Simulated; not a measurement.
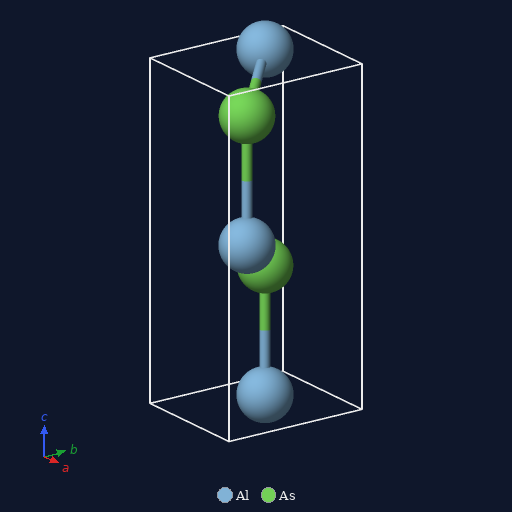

System: AlAs, space group P6_3mc (No. 186) (cell built by us, not taken from a database). The picture shows the conventional cell.

Input file:
```
crystal:
  lattice:
    - [4.0050949535, 0.0, 0.0]
    - [-2.0025474767, 3.4685139743, 0.0]
    - [0.0, 0.0, 6.5764629395]
  atoms:
    - { symbol: Al, position: [0.3333333333, 0.6666666667, 0.000170085] }
    - { symbol: Al, position: [0.6666666667, 0.3333333333, 0.500170085] }
    - { symbol: As, position: [0.3333333333, 0.6666666667, 0.374829915] }
    - { symbol: As, position: [0.6666666667, 0.3333333333, 0.874829915] }
kpoints:
  mp_grid: { grid: [6, 6, 4] }
hamiltonian:
  xc: pbesol
scf:
  occupations: { method: fixed }
phonons:
  method: dfpt
  dielectric: true
  qpoints: [[0, 0, 0]]
  rigid_motions: translations
```

Method: perturbation theory at the zone centre of a relaxed insulator, optical modes (intensities summed over a level), dielectric tensors and Born charges, a negative frequency is imaginary, spin-unpolarised plane waves. Level: PBEsol.

- periodic directions: 3
- potentials: PAW
- wave cutoff: 420 eV
- k mesh: 6×6×4

Predict the infrared spectrum of the zone-centre phonons.

The strongest infrared line is at 352.1 cm⁻¹, followed by 348.4 (59 % of it).

| frequency (cm⁻¹) | degeneracy | infrared ((debye/Å)²/amu) |
| --- | --- | --- |
| 66.7 | 2 | 0 |
| 207.3 | 1 | 0 |
| 340.9 | 2 | 0 |
| 348.4 | 1 | 12 |
| 352.1 | 2 | 20.3 |
| 357.2 | 1 | 0 |

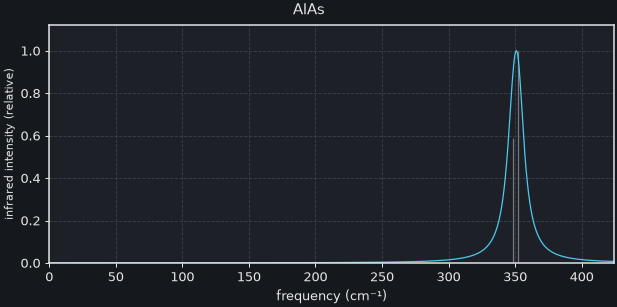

Lines are broadened by Lorentzians of 12 cm⁻¹ full width; the spectrum is scaled to its strongest line. These are zero-field (TO) frequencies; inactive modes don't show.

Limits of the calculation: response not fully shown to be converged on the k mesh.

Cost: the PBEsol phonon run behind this took 1.7 min on 2 threads (processor not recorded). The program was a development build.
